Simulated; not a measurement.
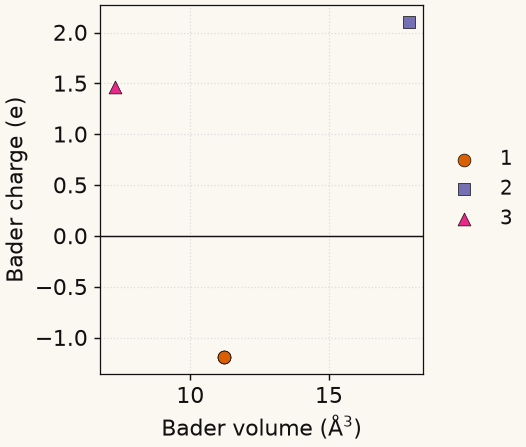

Bader charges of the atoms (positive: electrons lost), against the volumes of their basins.

Calculation on LaCoO3, space group Pm-3m, 5 atoms in the cell.

DFT with PBE, PAW plane waves, Ueff = 2.97 eV on Co d, spin-polarised, 6×6×6 k mesh, 420 eV cutoff.

### Which number is which element?

1 is O; 2 is La; 3 is Co. The Bader charges are La +2.11 e, Co +1.47 e and O −1.19 e.

The structure was built from a prototype or by substitution, so it need not be a known phase.

Timing: the run behind this (5 atoms in its input) needed 1.7 min of wall time on one thread (processor not recorded). The program was a development build.
